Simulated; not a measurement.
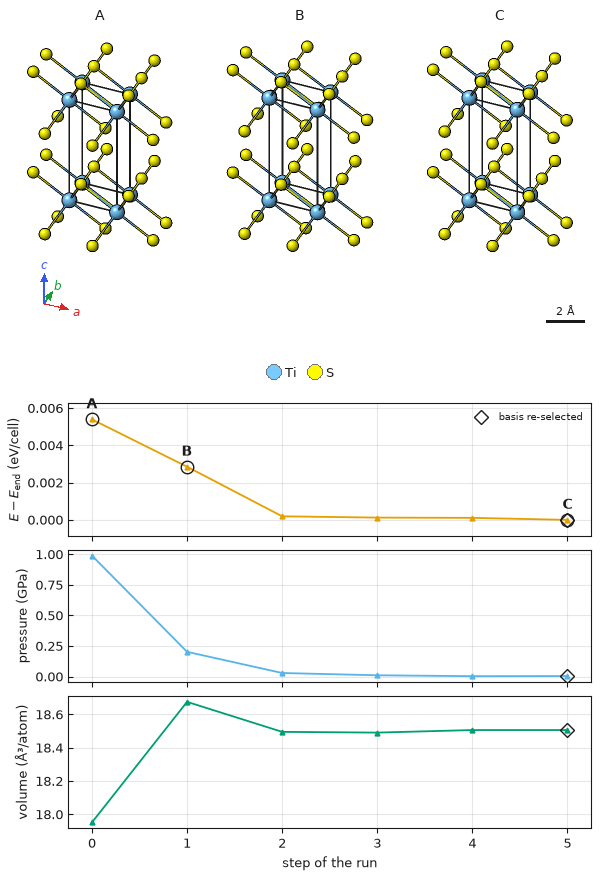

Frames of a relaxation of a crystal of TiS2 (built on the 1T (CdI2) bulk type), marked on the history of the run. A ball-and-stick model of the cell of the calculation, seen from a free direction.

Computed with DFT, PBE-D4, plane waves, PAW.

The input:
```yaml
crystal:
  lattice:
    - [3.3609839469, 0.0, 0.0]
    - [-1.6804919734, 2.9106974797, 0.0]
    - [0.0, 0.0, 5.5050853597]
  atoms:
    - { symbol: Ti, position: [0.0, 0.0, 0.0] }
    - { symbol: S, position: [0.3333333333, 0.6666666667, 0.259305356] }
    - { symbol: S, position: [0.6666666667, 0.3333333333, 0.740694644] }
kpoints:
  mp_grid: { grid: [12, 12, 4] }
hamiltonian:
  xc: pbe
  dispersion: d4
scf:
  occupations: { method: fermi_dirac, width: 0.02 }
relax:
  f_tol: 0.005
  cell: {}
output:
  write_density: true
  write_potential: true
  elf: true
  volumetric_format: npy
```

Command:
```bash
dft run input.yaml --threads 4 --pin off --max-ram 7372MiB --backend cpu --events-out ev --progress --plain --runs-dir out
```

> Describe the path.

After 4 accepted moves (5 points after the start) the energy has fallen by 5.4 meV per cell of the calculation. Largest force component: 0.031 eV/Å at the start, 0.0017 eV/Å at the end. The pressure goes from 0.99 to 0.00 GPa. The SCF was repeated once at an unchanged geometry on a basis and grid sized afresh for the cell, which shifted the energy by 0.1 meV per cell of the calculation at most. The largest moves relative to the cell, 0.034 Å, are those of S2 and S3. S3 goes along +c. Ti stays in place. Cell: a = b 3.361 → 3.378 Å (+0.5 %), c 5.505 → 5.619 Å (+2.1 %). Volume +3.1 %. Near-neighbour distances that change, for instance: Ti1–S2 2.409 → 2.414 Å. The space group stays P-3m1 (No. 164). The run took 7.4 s on 4 threads of Intel(R) Xeon(R) Platinum 8259CL CPU @ 2.50GHz (Skylake/Cascade Lake), with other jobs on the host, peak memory 0.47 GiB. Energy changes below include the shifts from bases selected anew. From step 0 to 1: S atoms move most (0.05 Å), volume +4.0 %, energy −2.5 meV per cell of the calculation. From step 1 to 5: S atoms move most (0.02 Å), volume −0.9 %, energy −2.9 meV per cell of the calculation.

```json
{"step": "0", "E − E(0), meV/atom": "0.00", "largest force component, eV/Å": "0.0313", "pressure, GPa": "0.99", "volume, Å³/atom": "17.952", "note": ""}
{"step": "1", "E − E(0), meV/atom": "-0.85", "largest force component, eV/Å": "0.1440", "pressure, GPa": "0.20", "volume, Å³/atom": "18.676", "note": ""}
{"step": "2", "E − E(0), meV/atom": "-1.74", "largest force component, eV/Å": "0.0160", "pressure, GPa": "0.03", "volume, Å³/atom": "18.496", "note": ""}
{"step": "3", "E − E(0), meV/atom": "-1.76", "largest force component, eV/Å": "0.0007", "pressure, GPa": "0.01", "volume, Å³/atom": "18.491", "note": ""}
{"step": "4", "E − E(0), meV/atom": "-1.76", "largest force component, eV/Å": "0.0017", "pressure, GPa": "0.00", "volume, Å³/atom": "18.507", "note": ""}
{"step": "5", "E − E(0), meV/atom": "-1.80", "largest force component, eV/Å": "0.0017", "pressure, GPa": "0.00", "volume, Å³/atom": "18.507", "note": "same geometry, new basis"}
```
